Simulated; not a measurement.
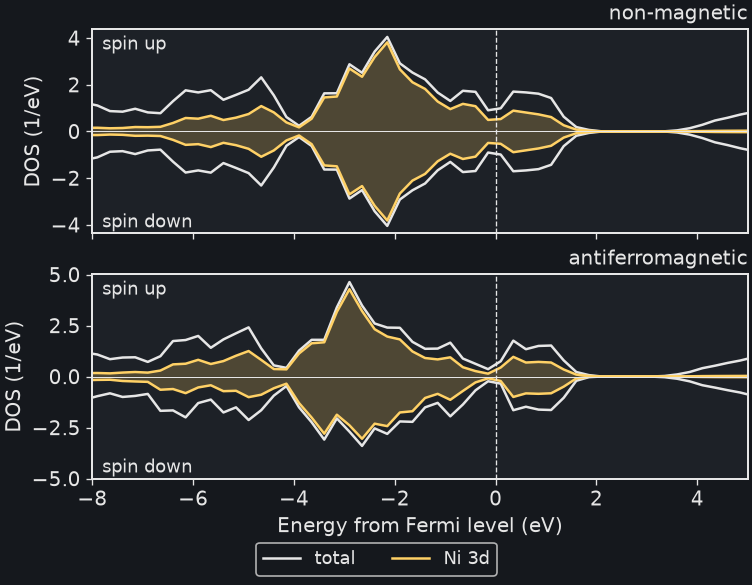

Spin-resolved densities of states of NiS, space group P1, 4 atoms in the cell, a cell with substituted atoms, in two magnetic states on the same cell (spin down negative; each from its own Fermi level; a run without spin polarisation is drawn as two equal halves). Computed with an electronic-structure code: DFT with r2SCAN, PAW plane waves, spin-polarised, 6×6×4 k mesh, Fermi-Dirac smearing of 0.021 eV.

How does the magnetic order change the electronic structure?

Non-magnetic: metal; antiferromagnetic: net moment 0.0 μB, local moments 2.0 μB in all, metal.

Which of these states is lowest in energy?

The antiferromagnetic one; the non-magnetic state lies 22 meV an atom higher. Other orders weren't compared here.

The structure was built from a prototype or by substitution, so it need not be a known phase. The atoms aren't at rest in this cell (largest force 2.9 eV/Å), so the relaxed material can differ.

Time and hardware: of two timed runs behind this (inputs of 4 atoms), the shorter needed 2 min of wall time and the longer 3.4 min, on one thread (processor not recorded). The program was a development build.
